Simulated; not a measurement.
System: ZrB.

```cif
data_structure
_symmetry_space_group_name_H-M 'P 1'
_symmetry_Int_Tables_number 1
_cell_length_a 3.4435
_cell_length_b 3.4435
_cell_length_c 3.0676
_cell_angle_alpha 90.000
_cell_angle_beta 90.000
_cell_angle_gamma 90.001
_cell_volume 36.37
loop_
_atom_site_label
_atom_site_type_symbol
_atom_site_fract_x
_atom_site_fract_y
_atom_site_fract_z
_atom_site_occupancy
Zr1 Zr 0.00000 0.00000 0.50000 1
B1 B 0.50000 0.50000 0.50000 1
```

Space group P4/mmm (the run itself found Cmmm); a generated structure, not necessarily the stable one.

Computed with Kohn-Sham DFT of a periodic cell, BLYP, built-in PAW.

What can the converged valence pseudo-density and electron localisation function tell about the bonding?

Answer. Zr–B (2.43 Å): ρ is about 0.41 e/Å³ halfway; the ELF peaks at about 0.85 in the valence shell of B, 0.8 Å from its nucleus, and is about 0.30 at the midpoint.
Zr–Zr (3.07 Å): the density is about 0.23 e/Å³ at the midpoint; the ELF is about 0.45 at the midpoint.

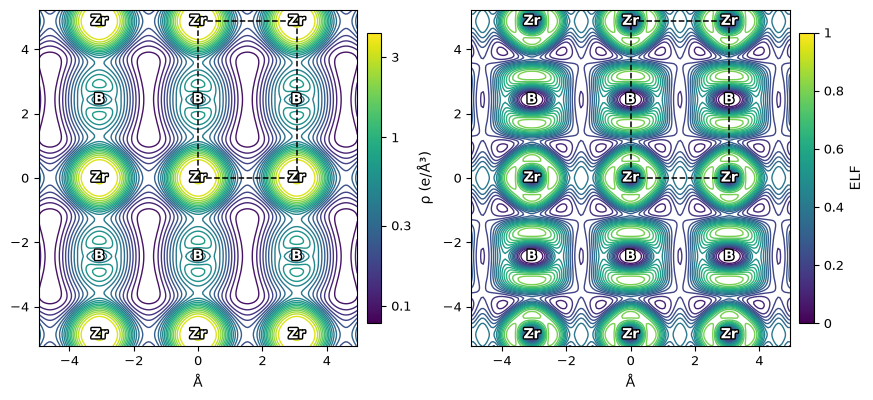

Computed valence pseudo-density and electron localisation function on the (110) plane of the conventional cell, in this order. 

The density is the valence pseudo-density of a PAW calculation; it isn't the true density close to the nuclei.

Run time: the BLYP cell relaxation behind this (2 atoms in its input) took 47 s of wall time on 2 threads of Arm Neoverse N1, with a peak memory of 0.36 GiB. The command was `dft run input.yaml --threads 2 --pin off --max-ram 5632MiB --backend cpu --events-out ev --progress --plain --runs-dir out`. The host was shared, so the time is rough. The program was a development build.
